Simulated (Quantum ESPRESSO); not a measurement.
Single-point calculation of TaO$_{2}$ (part 1 of 2)

TaO$_{2}$ (3 atoms in the cell), computed with Kohn-Sham DFT of a periodic cell, LDA, DFT+U, GBRV 1.5 LDA, spin-polarised (Quantum ESPRESSO 7.5).

The structure was built on a prototype by a generator; it need not be a known phase.

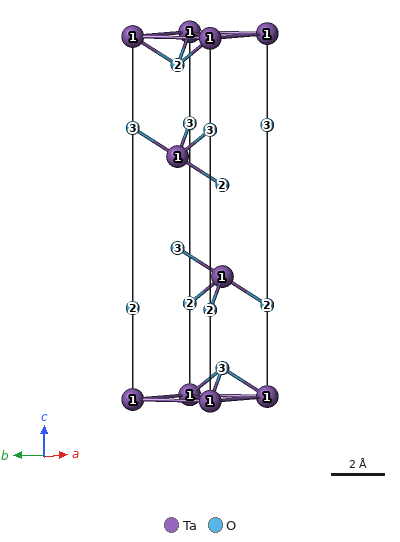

Figure 1. The input geometry (ball-and-stick view of the cell 3 times as large as that of the calculation, set on its symmetry axes, seen at an oblique angle; atoms are numbered from 1 in the order of the input).

### Results in brief

| quantity | value |
| --- | --- |
| outcome | converged |
| space group (tolerance 0.01 Å) | R-3m (166) |
| electrons treated | 25 |
| free energy | −2805.6600 eV |
| Fermi energy | 12.836 eV |
| gap on the k-point mesh | 1.10 eV |
| net moment of the cell | 1.00 μB |
| integrated absolute moment | 1.06 μB |
| largest force (length of the vector) | 1.938 eV/Å |
| hardware | 1 thread of Arm Neoverse V2, 24 GiB of memory available, shared host |
| wall time | 58 s |
| peak memory | 0.24 GiB |

### Remarks

Notes on the run: negative rho. Points of doubt noted for this run: coarse mesh. Spin–orbit coupling is left out, which matters for Ta. The k-point mesh is coarse for a cell of this size, so the results may not be converged.

### The input
```
&CONTROL
  calculation = 'scf'
  prefix = 'pwscf'
  outdir = './tmp'
  pseudo_dir = './pseudo'
  tprnfor = .true.
  disk_io = 'nowf'
/
&SYSTEM
  ibrav = 0
  nat = 3
  ntyp = 2
  ecutwfc = 45
  ecutrho = 360
  nbnd = 22
  occupations = 'smearing'
  smearing = 'gaussian'
  degauss = 0.00367493
  nspin = 2
  starting_magnetization(1) = 0.0769
  starting_magnetization(2) = 0
  nosym = .true.
/
&ELECTRONS
  conv_thr = 1.2d-07
  electron_maxstep = 120
  mixing_beta = 0.3
  mixing_ndim = 12
  startingpot = 'file'
  mixing_fixed_ns = 5
/
ATOMIC_SPECIES
Ta   180.9479 ta_lda_v1.uspp.F.UPF
O     15.9990 o_lda_v1.2.uspp.F.UPF
CELL_PARAMETERS angstrom
   1.5280424400    0.8822157100    4.6198478000
  -1.5280424400    0.8822157100    4.6198478000
   0.0000000000   -1.7644314300    4.6198478000
ATOMIC_POSITIONS crystal
Ta     0.0000000000    0.0000000000    0.0000000000
O      0.2520000000    0.2520000000    0.2520000000
O      0.7480000000    0.7480000000    0.7480000000
K_POINTS automatic
3 3 3 0 0 0
HUBBARD {ortho-atomic}
U Ta-5d 7.0
```

### File start.in
```
&CONTROL
  calculation = 'scf'
  prefix = 'pwscf'
  outdir = './tmp'
  pseudo_dir = './pseudo'
  disk_io = 'nowf'
/
&SYSTEM
  ibrav = 0
  nat = 3
  ntyp = 2
  ecutwfc = 45
  ecutrho = 360
  nbnd = 22
  occupations = 'smearing'
  smearing = 'gaussian'
  degauss = 0.00367493
  nspin = 2
  starting_magnetization(1) = 0.0769
  starting_magnetization(2) = 0
  nosym = .true.
/
&ELECTRONS
  conv_thr = 1.2d-07
  electron_maxstep = 1
  mixing_beta = 0.3
  mixing_ndim = 12
  scf_must_converge = .false.
/
ATOMIC_SPECIES
Ta   180.9479 ta_lda_v1.uspp.F.UPF
O     15.9990 o_lda_v1.2.uspp.F.UPF
CELL_PARAMETERS angstrom
   1.5280424400    0.8822157100    4.6198478000
  -1.5280424400    0.8822157100    4.6198478000
   0.0000000000   -1.7644314300    4.6198478000
ATOMIC_POSITIONS crystal
Ta     0.0000000000    0.0000000000    0.0000000000
O      0.2520000000    0.2520000000    0.2520000000
O      0.7480000000    0.7480000000    0.7480000000
K_POINTS automatic
3 3 3 0 0 0
HUBBARD {ortho-atomic}
U Ta-5d 7.0
```

Launched with:
```bash
OMP_NUM_THREADS=1 pw.x -in start.in > start.out
cp occup.txt tmp/pwscf.save/occup.txt
OMP_NUM_THREADS=1 pw.x -in pw.in > pw.out
```

### Output
```
This program is part of the open-source Quantum ESPRESSO suite
     for quantum simulation of materials; please cite
         "P. Giannozzi et al., J. Phys.:Condens. Matter 21 395502 (2009);
         "P. Giannozzi et al., J. Phys.:Condens. Matter 29 465901 (2017);
         "P. Giannozzi et al., J. Chem. Phys. 152 154105 (2020);
          URL
     in publications or presentations arising from this work. More details at

     G-vector sticks info
     --------------------
     sticks:   dense  smooth     PW     G-vecs:    dense   smooth      PW
     Sum        1473     737    231                29135    10363    1821

     Using Slab Decomposition

     bravais-lattice index     =            0
     lattice parameter (alat)  =       9.3453  a.u.
     unit-cell volume          =     252.1655 (a.u.)^3
     number of atoms/cell      =            3
     number of atomic types    =            2
     number of electrons       =        25.00
     number of Kohn-Sham states=           22
     kinetic-energy cutoff     =      45.0000  Ry
     charge density cutoff     =     360.0000  Ry
     scf convergence threshold =      1.2E-07
     mixing beta               =       0.3000
     number of iterations used =           12  plain     mixing
     Exchange-correlation= SLA  PZ   NOGX NOGC
                           (   1   1   0   0   0   0   0)
     Hubbard projectors: ortho-atomic
     Hubbard parameters of DFT+U (Dudarev formulation) in eV:
     U(Ta-5d) =  7.0000

     Internal variables: lda_plus_u =T, lda_plus_u_kind = 0

     Internal variables: orbital_resolved =F, hub_pot_fix =F, apply_U = F

     celldm(1)=   9.345305  celldm(2)=   0.000000  celldm(3)=   0.000000
     celldm(4)=   0.000000  celldm(5)=   0.000000  celldm(6)=   0.000000

     crystal axes: (cart. coord. in units of alat)
               a(1) = (   0.308987   0.178394   0.934185 )
               a(2) = (  -0.308987   0.178394   0.934185 )
               a(3) = (   0.000000  -0.356788   0.934185 )

     reciprocal axes: (cart. coord. in units 2 pi/alat)
               b(1) = (  1.618189  0.934262  0.356817 )
               b(2) = ( -1.618189  0.934262  0.356817 )
               b(3) = (  0.000000 -1.868523  0.356817 )

     PseudoPot. # 1 for Ta read from file:
     ta_lda_v1.uspp.F.UPF
     Pseudo is Ultrasoft + core correction, Zval = 13.0
     Generated by new atomic code, or converted to UPF format
     Using radial grid of  921 points,  7 beta functions with:
                l(1) =   0
                l(2) =   0
                l(3) =   1
                l(4) =   1
                l(5) =   2
                l(6) =   2
                l(7) =   3
     Q(r) pseudized with  6 coefficients,  rinner =    1.300   1.300   1.300
                                                       1.300   1.300   1.300
                                                       1.300

     PseudoPot. # 2 for O  read from file:
     o_lda_v1.2.uspp.F.UPF
     Pseudo is Ultrasoft + core correction, Zval =  6.0
     Generated by new atomic code, or converted to UPF format
     Using radial grid of  737 points,  5 beta functions with:
                l(1) =   0
                l(2) =   0
                l(3) =   1
                l(4) =   1
                l(5) =   2
     Q(r) pseudized with  8 coefficients,  rinner =    0.900   0.900   0.900
                                                       0.900   0.900

     atomic species   valence    mass     pseudopotential
     Ta               13.00   180.94790     Ta( 1.00)
     O                 6.00    15.99900     O ( 1.00)

     Starting magnetic structure
     atomic species   magnetization
     Ta              0.077
     O               0.000

     No symmetry found

   Cartesian axes

     site n.     atom                  positions (alat units)
         1        Ta     tau(   1) = (   0.0000000   0.0000000   0.0000000  )
         2        O      tau(   2) = (  -0.0000000  -0.0000000   0.7062442  )
         3        O      tau(   3) = (  -0.0000000  -0.0000000   2.0963120  )

     number of k points=    14  Gaussian smearing, width (Ry)=  0.0037
                       cart. coord. in units 2pi/alat
        k(    1) = (   0.0000000   0.0000000   0.0000000), wk =   0.0370370
        k(    2) = (   0.0000000  -0.6228411   0.1189390), wk =   0.0740741
        k(    3) = (  -0.5393963   0.3114206   0.1189390), wk =   0.0740741
        k(    4) = (  -0.5393963  -0.3114206   0.2378781), wk =   0.0740741
        k(    5) = (  -0.5393963   0.9342617   0.0000000), wk =   0.0740741
        k(    6) = (   0.5393963   0.3114206   0.1189390), wk =   0.0740741
        k(    7) = (   0.5393963  -0.3114206   0.2378781), wk =   0.0740741
        k(    8) = (   0.5393963   0.9342617   0.0000000), wk =   0.0740741
        k(    9) = (   0.0000000   0.6228411   0.2378781), wk =   0.0740741
        k(   10) = (   0.0000000  -0.0000000   0.3568171), wk =   0.0740741
        k(   11) = (   0.0000000   1.2456823   0.1189390), wk =   0.0740741
        k(   12) = (   1.0787925  -0.0000000  -0.0000000), wk =   0.0740741
        k(   13) = (   1.0787925  -0.6228411   0.1189390), wk =   0.0740741
        k(   14) = (   1.0787925   0.6228411  -0.1189390), wk =   0.0740741

     Dense  grid:    29135 G-vectors     FFT dimensions: (  60,  60,  60)

     Smooth grid:    10363 G-vectors     FFT dimensions: (  40,  40,  40)

     Generating pointlists ...
     new r_m :   0.1746 (alat units)  1.6321 (a.u.) for type    1
     new r_m :   0.1746 (alat units)  1.6321 (a.u.) for type    2

     The initial density is read from file :
     ./tmp/pwscf.save/charge-density

     negative rho (up, down):  4.859E-02 4.828E-02
     Number of Hubbard iterations with fixed ns =  5

     STARTING HUBBARD OCCUPATIONS:

     =================== HUBBARD OCCUPATIONS ===================
     ------------------------ ATOM    1 ------------------------
     Tr[ns(  1)] (up, down, total) =   1.00000  0.00000  1.00000
     Atomic magnetic moment for atom   1 =   1.00000
     SPIN  1
     eigenvalues:
       0.000  0.000  0.000  0.000  1.000
     eigenvectors (columns):
       0.000  0.000  0.000  0.000  1.000
       1.000  0.000  0.000  0.000  0.000
       0.000  1.000  0.000  0.000  0.000
       0.000  0.000  1.000  0.000  0.000
       0.000  0.000  0.000  1.000  0.000
     occupation matrix ns (before diag.):
       1.000  0.000  0.000  0.000  0.000
       0.000  0.000  0.000  0.000  0.000
       0.000  0.000  0.000  0.000  0.000
       0.000  0.000  0.000  0.000  0.000
       0.000  0.000  0.000  0.000  0.000
     SPIN  2
     eigenvalues:
       0.000  0.000  0.000  0.000  0.000
     eigenvectors (columns):
       1.000  0.000  0.000  0.000  0.000
       0.000  1.000  0.000  0.000  0.000
       0.000  0.000  1.000  0.000  0.000
       0.000  0.000  0.000  1.000  0.000
       0.000  0.000  0.000  0.000  1.000
     occupation matrix ns (before diag.):
       0.000  0.000  0.000  0.000  0.000
       0.000  0.000  0.000  0.000  0.000
       0.000  0.000  0.000  0.000  0.000
       0.000  0.000  0.000  0.000  0.000
       0.000  0.000  0.000  0.000  0.000

     Number of occupied Hubbard levels =    1.0000

     Atomic wfc used for Hubbard projectors are orthogonalized

     Starting wfcs are   21 randomized atomic wfcs +    1 random wfcs

     Self-consistent Calculation

     iteration #  1     ecut=    45.00 Ry     beta= 0.30
     Davidson diagonalization with overlap
     ethr =  1.00E-05,  avg # of iterations = 11.0

     =================== HUBBARD OCCUPATIONS ===================
     ------------------------ ATOM    1 ------------------------
     Tr[ns(  1)] (up, down, total) =   3.59025  3.09936  6.68961
     Atomic magnetic moment for atom   1 =   0.49089
     SPIN  1
     eigenvalues:
       0.591  0.591  0.727  0.727  0.954
     eigenvectors (columns):
      -0.000 -0.000  0.000  0.000  1.000
      -0.059  0.741 -0.610  0.274  0.000
       0.741  0.059  0.274  0.610 -0.000
      -0.667 -0.053  0.305  0.678 -0.000
       0.053 -0.667 -0.678  0.305 -0.000
     occupation matrix ns (before diag.):
       0.954  0.000 -0.000 -0.000 -0.000
       0.000  0.652  0.000  0.000  0.068
      -0.000  0.000  0.652  0.068  0.000
      -0.000  0.000  0.068  0.666  0.000
      -0.000  0.068  0.000  0.000  0.666
     SPIN  2
     eigenvalues:
       0.543  0.543  0.671  0.671  0.672
     eigenvectors (columns):
       0.000  0.000  0.002  0.004  1.000
      -0.171  0.740  0.643  0.097 -0.002
      -0.740 -0.171 -0.097  0.643 -0.002
       0.634  0.147 -0.113  0.751 -0.003
       0.147 -0.634  0.751  0.113 -0.002
     occupation matrix ns (before diag.):
       0.672 -0.000 -0.000 -0.000 -0.000
      -0.000  0.597  0.000  0.000  0.063
      -0.000  0.000  0.597  0.063  0.000
      -0.000  0.000  0.063  0.617  0.000
      -0.000  0.063  0.000  0.000  0.617

     Number of occupied Hubbard levels =    6.6896

     RESET ns to initial values (iter <= mixing_fixed_ns)

     negative rho (up, down):  4.892E-02 4.865E-02

     total energy              =    -202.04440323 Ry
     estimated scf accuracy    <      12.62720128 Ry

     total magnetization       =     0.63 Bohr mag/cell
     absolute magnetization    =     0.76 Bohr mag/cell

     iteration #  2     ecut=    45.00 Ry     beta= 0.30
     Davidson diagonalization with overlap
     ethr =  1.00E-02,  avg # of iterations =  2.1

     RESET ns to initial values (iter <= mixing_fixed_ns)

     negative rho (up, down):  4.864E-02 4.847E-02

     total energy              =    -206.04741000 Ry
     estimated scf accuracy    <       1.68316900 Ry

     total magnetization       =     1.00 Bohr mag/cell
     absolute magnetization    =     1.03 Bohr mag/cell

     iteration #  3     ecut=    45.00 Ry     beta= 0.30
     Davidson diagonalization with overlap
     ethr =  6.73E-03,  avg # of iterations =  1.0

     RESET ns to initial values (iter <= mixing_fixed_ns)

     negative rho (up, down):  4.862E-02 4.852E-02

     total energy              =    -206.10179869 Ry
     estimated scf accuracy    <       0.25946559 Ry

     total magnetization       =     1.00 Bohr mag/cell
     absolute magnetization    =     1.05 Bohr mag/cell

     iteration #  4     ecut=    45.00 Ry     beta= 0.30
     Davidson diagonalization with overlap
     ethr =  1.04E-03,  avg # of iterations =  1.4

     RESET ns to initial values (iter <= mixing_fixed_ns)

     negative rho (up, down):  4.872E-02 4.870E-02

     total energy              =    -206.10102754 Ry
     estimated scf accuracy    <       0.06600362 Ry

     total magnetization       =     1.00 Bohr mag/cell
     absolute magnetization    =     1.05 Bohr mag/cell

     iteration #  5     ecut=    45.00 Ry     beta= 0.30
     Davidson diagonalization with overlap
     ethr =  2.64E-04,  avg # of iterations =  1.3

     RESET ns to initial values (iter <= mixing_fixed_ns)

     negative rho (up, down):  4.888E-02 4.892E-02

     total energy              =    -206.09171388 Ry
     estimated scf accuracy    <       0.02295173 Ry

     total magnetization       =     1.00 Bohr mag/cell
     absolute magnetization    =     1.04 Bohr mag/cell

     iteration #  6     ecut=    45.00 Ry     beta= 0.30
     Davidson diagonalization with overlap
     ethr =  9.18E-05,  avg # of iterations =  2.0

     negative rho (up, down):  4.888E-02 4.892E-02

     total energy              =    -206.09883845 Ry
     estimated scf accuracy    <       0.10749041 Ry

     total magnetization       =     1.00 Bohr mag/cell
     absolute magnetization    =     1.04 Bohr mag/cell

     iteration #  7     ecut=    45.00 Ry     beta= 0.30
     Davidson diagonalization with overlap
     ethr =  9.18E-05,  avg # of iterations =  1.0

     negative rho (up, down):  4.888E-02 4.892E-02

     total energy              =    -206.09892328 Ry
     estimated scf accuracy    <       0.10742774 Ry

     total magnetization       =     1.00 Bohr mag/cell
     absolute magnetization    =     1.04 Bohr mag/cell

     iteration #  8     ecut=    45.00 Ry     beta= 0.30
     Davidson diagonalization with overlap
     ethr =  9.18E-05,  avg # of iterations =  1.0

     negative rho (up, down):  4.892E-02 4.898E-02

     total energy              =    -206.09802913 Ry
     estimated scf accuracy    <       0.10750609 Ry

     total magnetization       =     1.00 Bohr mag/cell
     absolute magnetization    =     1.04 Bohr mag/cell

     iteration #  9     ecut=    45.00 Ry     beta= 0.30
     Davidson diagonalization with overlap
     ethr =  9.18E-05,  avg # of iterations =  1.0

     negative rho (up, down):  4.753E-02 4.675E-02

     total energy              =    -206.14270135 Ry
     estimated scf accuracy    <       0.11057119 Ry

     total magnetization       =     1.00 Bohr mag/cell
     absolute magnetization    =     1.04 Bohr mag/cell

     iteration # 10     ecut=    45.00 Ry     beta= 0.30
     Davidson diagonalization with overlap
     ethr =  9.18E-05,  avg # of iterations =  2.0

     negative rho (up, down):  4.719E-02 4.628E-02

     total energy              =    -206.16241200 Ry
     estimated scf accuracy    <       0.06929794 Ry

     total magnetization       =     1.00 Bohr mag/cell
     absolute magnetization    =     1.04 Bohr mag/cell

     iteration # 11     ecut=    45.00 Ry     beta= 0.30
     Davidson diagonalization with overlap
     ethr =  9.18E-05,  avg # of iterations =  1.0

     negative rho (up, down):  4.725E-02 4.635E-02

     total energy              =    -206.15912982 Ry
     estimated scf accuracy    <       0.06334720 Ry

     total magnetization       =     1.00 Bohr mag/cell
     absolute magnetization    =     1.04 Bohr mag/cell

     iteration # 12     ecut=    45.00 Ry     beta= 0.30
     Davidson diagonalization with overlap
     ethr =  9.18E-05,  avg # of iterations =  1.0

     negative rho (up, down):  4.721E-02 4.628E-02

     total energy              =    -206.16988530 Ry
     estimated scf accuracy    <       0.06569237 Ry

     total magnetization       =     1.00 Bohr mag/cell
     absolute magnetization    =     1.04 Bohr mag/cell

     iteration # 13     ecut=    45.00 Ry     beta= 0.30
     Davidson diagonalization with overlap
     ethr =  9.18E-05,  avg # of iterations =  1.0

     negative rho (up, down):  4.724E-02 4.630E-02

     total energy              =    -206.17845461 Ry
     estimated scf accuracy    <       0.05622234 Ry
```
